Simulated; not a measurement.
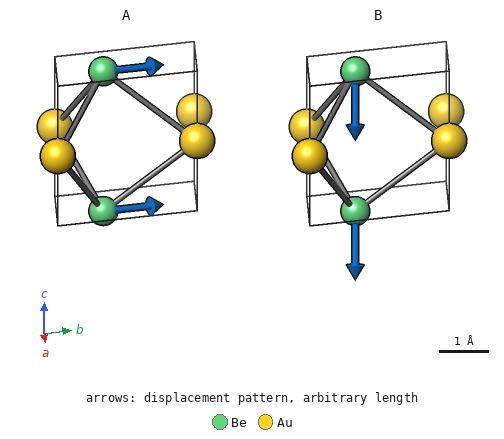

Modes of solid BeAu (a generated structure), space group P-6m2 (No. 187), at the zone centre (one member of each degenerate set). The blue arrows give the relative displacements of the atoms. Style: ball-and-stick. Shown: the cell of the calculation, from a free direction.

Level of theory: DFT PBE, scalar-relativistic, plane waves, PAW.

The frequencies depend somewhat on the k-mesh and the smearing.

### Give the symmetry species and the selection rules of each.

A is E′, infrared- and Raman-active by symmetry (365 cm⁻¹). B is A₂″, infrared-active by symmetry (332 cm⁻¹). In a metal the free carriers screen the infrared response.

Time and hardware: the PBE phonon run behind this took 2.2 min (wall time) on one thread of Arm Neoverse V2, with a peak memory of 1.2 GiB. The host was shared, so the time is rough. The program was a development build.
